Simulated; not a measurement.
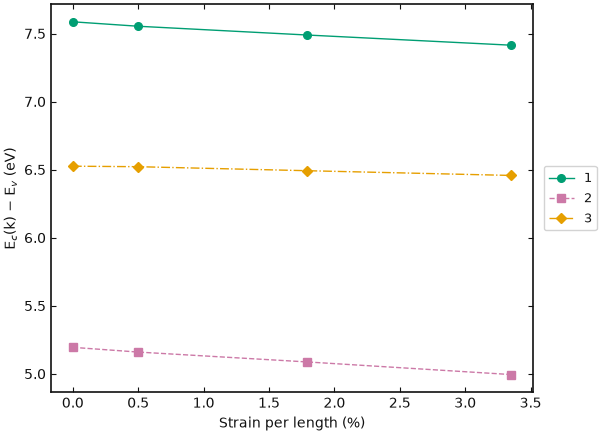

Lowest conduction level at each named k point, counted from the valence-band top at Γ. The names follow the standardised cell of this lattice; in reduced coordinates of the cell that was run, X is (0.5, 0, 0.5). The curves are numbered.

System: rocksalt KCl, space group Fm-3m, 2 atoms in the primitive cell, relaxed with r2SCAN; unstrained, cubic a = 6.290 Å. The cell is strained biaxially in the (111) plane; the length along [111] is relaxed again with r2SCAN. Points keep the names and reduced coordinates of the unstrained primitive cell. Level of theory: PBE, built-in PAW set, no spin polarisation, no spin-orbit coupling, 8×8×8 k mesh, 420 eV cutoff, Fermi-Dirac smearing of 0.02 eV.

Which curve belongs to which k point: L [111], X and Γ?

1 is L [111]; 2 is Γ; 3 is X. Γ falls by 0.20 eV, X falls by 0.07 eV and L [111] falls by 0.18 eV.

Which of these conduction levels is lowest, and does that change?

The lowest is the one at Γ, over the whole range, so among these points the gap stays direct.

The strain splits the threefold valence top at Γ, and levels count from its highest part. LDA, GGA and most meta-GGA functionals understate gaps.

Time and hardware: 4 timed runs behind this (PBE single point; inputs of 2 atoms) needed 0.56 to 1.6 s of wall time each, on 2 to 4 threads of Arm Neoverse V2 or Intel Xeon 6975P-C (Granite Rapids), where recorded. Some hosts were shared with other jobs. The program was a development build.
